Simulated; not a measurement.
System: zincblende CdSe, space group F-43m (No. 216), 2 atoms in the primitive cell, relaxed with r2SCAN.

```
Cd Se
1.0
     0.00000    3.06778    3.06778
     3.06778    0.00000    3.06778
     3.06778    3.06778    0.00000
Cd Se
1 1
Direct
  0.00000 0.00000 0.00000
  0.25000 0.25000 0.25000
```

Level of theory: PBE, built-in PAW set, no spin polarisation, no spin-orbit coupling, 8×8×8 k mesh, 420 eV cutoff, Fermi-Dirac smearing of 0.02 eV.

What will the band structure look like? The path is Γ–X–U|K–Γ–L–W–X.

A semiconductor. The gap along this path is 0.56 eV and direct: both edges lie at Γ. Three bands meet at the valence-band top at Γ: it is triply degenerate (spin aside). The top valence band spans 2.1 eV and the lowest conduction band 4.4 eV. The direct gaps are 4.96 eV at X, 0.56 eV at Γ and 7.02 eV at W.

Spin-orbit coupling is left out, which matters for Se. LDA, GGA and most meta-GGA functionals understate gaps. The usual form of CdSe is wurtzite, though both occur.

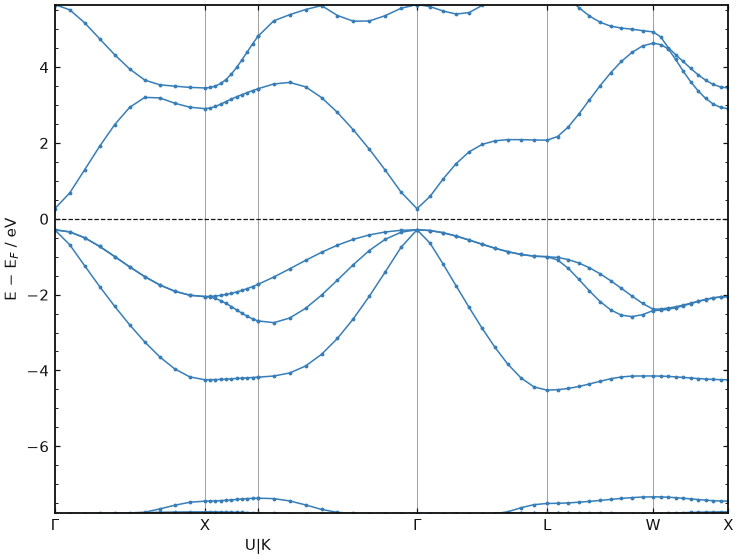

Band structure. Energies are counted from the Fermi level.

Cost: the PBE band structure behind this (2 atoms in its input) took 3.1 s on 2 threads of Arm Neoverse V1, with a peak memory of 0.34 GiB. Command: `dft run input.yaml --threads 2 --pin off --max-ram 2211MiB --backend cpu --events-out ev --progress --plain --runs-dir out`. The host was shared, and the program was a development build.
